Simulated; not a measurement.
# Na$_{2}$S: what the fields show

The calculation's input:

```
crystal:
  lattice:
    - [-0.0081385811, 3.2554324508, 3.2554324508]
    - [3.2554324508, -0.0081385811, 3.2554324508]
    - [3.2472938697, 3.2472938697, 0.0]
  atoms:
    - { symbol: S, position: [0.0, 0.0, 0.0] }
    - { symbol: Na, position: [0.2503228338, 0.2503228338, 0.2496771662] }
    - { symbol: Na, position: [0.7496771662, 0.7496771662, 0.7503228338] }
kpoints:
  mp_grid: { grid: [6, 6, 6] }
  band_path:
    path:
      - [0.0, 0.0, 0.0]
      - [0.5, 0.0, 0.5]
      - [0.625, 0.25, 0.625]
      - [0.375, 0.375, 0.75]
      - [0.5, 0.5, 0.5]
      - [0.5, 0.25, 0.75]
    npoints: 1
hamiltonian:
  xc: hse06
scf:
  occupations: { method: fixed }
  n_extra_bands: 4
output:
  forces: true
  stress: true
  eigenvalues: true
  write_density: true
  write_potential: true
  elf: true
  volumetric_format: npy
```

Launched as:

```sh
dft run input.yaml --threads 4 --pin off --max-ram 4608MiB --backend cpu --events-out ev --progress --plain --runs-dir out
```

Below, planes, directions and counts refer to the conventional cell (a = 4.59 Å, b = 4.62 Å, c = 6.51 Å, α = 90.00°, β = 90.00°, γ = 90.00°).

Space group Immm; started from the antifluorite prototype, which need not be the ambient phase; changed on purpose from its base cell (shear xy strain -0.5%).

Theory: DFT, HSE06, plane waves, PAW.

Core electrons are frozen (PAW), and the valence fields are smoothed inside the atomic spheres.

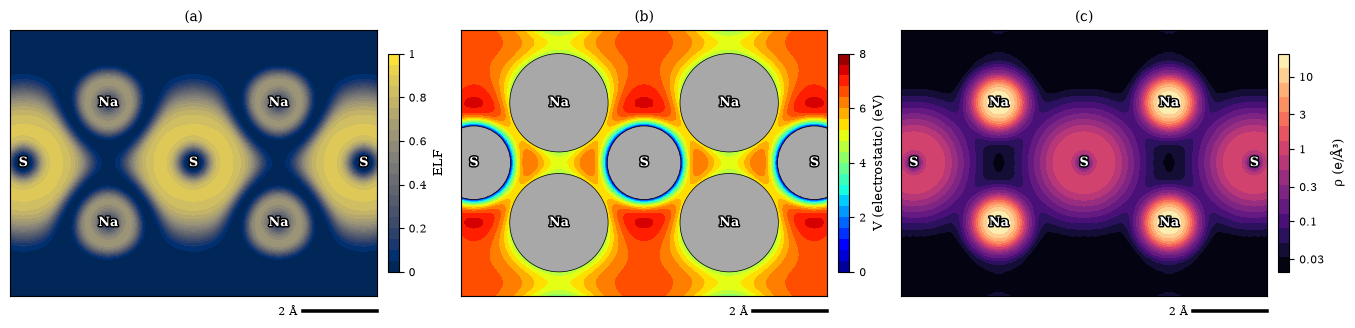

Figure 1. (a) electron localisation function; (b) electrostatic potential energy of an electron; (c) valence electron density on the (100) plane of the conventional cell. Grey discs cover the atomic cores in the potential map.

**What do the fields say about this system?**

- The section cuts through S and Na sites.
- Na–S (2.82 Å): ρ is about 0.17 e/Å³ halfway; the ELF peaks at about 0.85 in the valence shell of S, 0.9 Å from its nucleus, and falls to about 0 next to Na (a largely ionic contact).
- Between the atoms the lowest density in this plane is 0.006 e/Å³.
- The features right at Na lie inside the PAW spheres, where the map follows smoothed inner orbitals and isn't to be read closely.
- Outside the cores the potential energy rises away from the atoms and is highest about 1.7 Å from the nearest atoms; its zero is arbitrary.

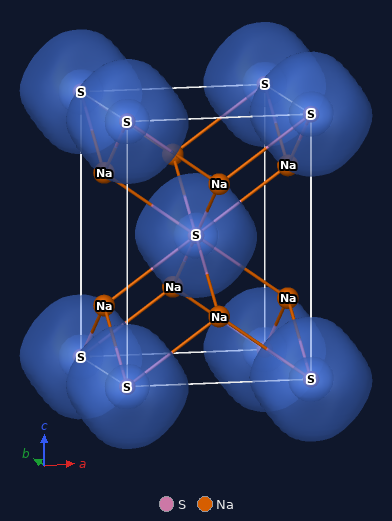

Figure 2. Isosurface of the electron localisation function at 0.7 (blue), seen slightly off an axis. Core shells and regions of very low density are left out. Sticks mark near contacts.

**Describe the localisation domains.**

At this value the surface marks out two regions wrapped around S (the valence shell of each), counted in one cell of 6 atoms. Regions shared between cells count once.

**Metal or insulator at this level of theory?**

It is gapped, with a Kohn–Sham gap of 3.5 eV on the k-point mesh (the band edges may lie off the mesh, which would make the gap smaller).

Time and hardware: the HSE06 single point behind this (3 atoms in its input) took 40 s (wall time) on 4 threads of Arm Neoverse V1, with a peak memory of 1.9 GiB. The host was shared with other jobs. The program was a development build.
